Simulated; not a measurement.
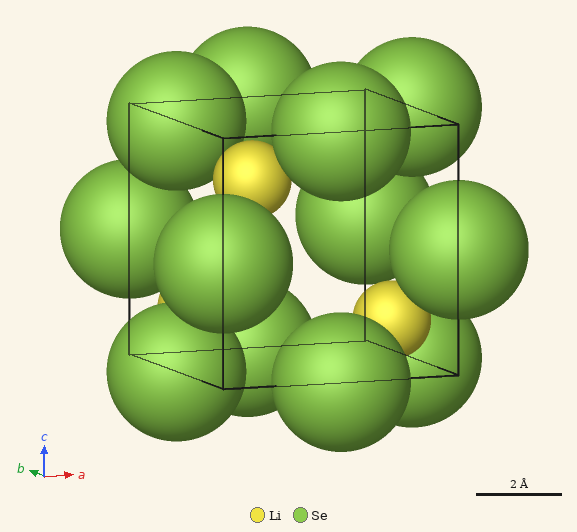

The image is a space-filling drawing of a crystal, viewed slightly off an axis. The frame is the conventional unit cell; atoms at its boundary are shown with their periodic copies. Cell: a = 5.99 Å, b = 5.99 Å, c = 5.99 Å, α = 90.00°, β = 90.00°, γ = 90.00°.

The initial geometry was a structure type filled with these elements by a generator (whether the compound takes this form wasn't checked). Earlier steps of the study may have refined or changed the cell and positions. The program was used for an electronic-structure calculation on it.

> Notes on the structure:

Chemical formula Li4Se3. The symmetry is that of P-43m (No. 215), on a primitive cubic lattice. Counting shared atoms by their share gives 4 Li, 3 Se, or 7 atoms. About every Li there are three Se in a trigonal planar arrangement at about 2.5 Å. Se is surrounded by four Li at about 2.5 Å.

Level of theory: DFT PBE, scalar-relativistic, plane waves, PAW. Settings were plane-wave cutoff 420 eV, k-grid 6×6×6, Gaussian smearing of 0.1 eV, no spin polarisation.

> How large a gap does the method give, if there is one?

No gap: in this calculation bands cross the Fermi level.

> Give the Bader charge of each element.

Li +0.86 e; Se -1.15 e.

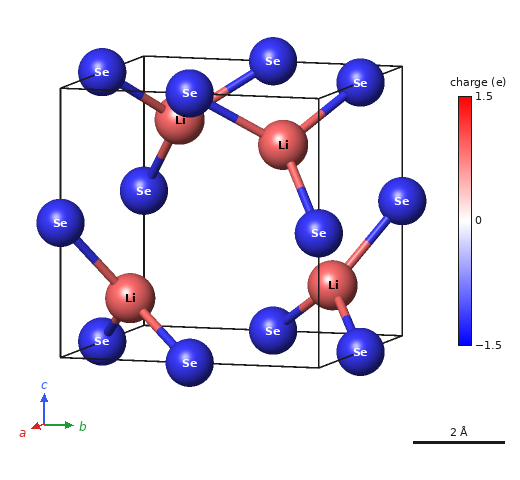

The atoms coloured by those charges. The run's cell of 7 atoms is drawn.

> Is this an equilibrium geometry for the method given?

Yes. All forces vanish to within 0.01 eV/Å. The pressure is 0.0 GPa, close to zero.

Cost: the PBE single point behind this (7 atoms in its input) took 2 min (wall time) on one thread of Intel Xeon Platinum 8488C (Sapphire Rapids), with a peak memory of 0.79 GiB. The command was `dft run input.yaml --threads 1 --pin off --max-ram 2048MiB --backend cpu --events-out ev --progress --plain --runs-dir out`. The host was shared with other jobs. The program was a development build.
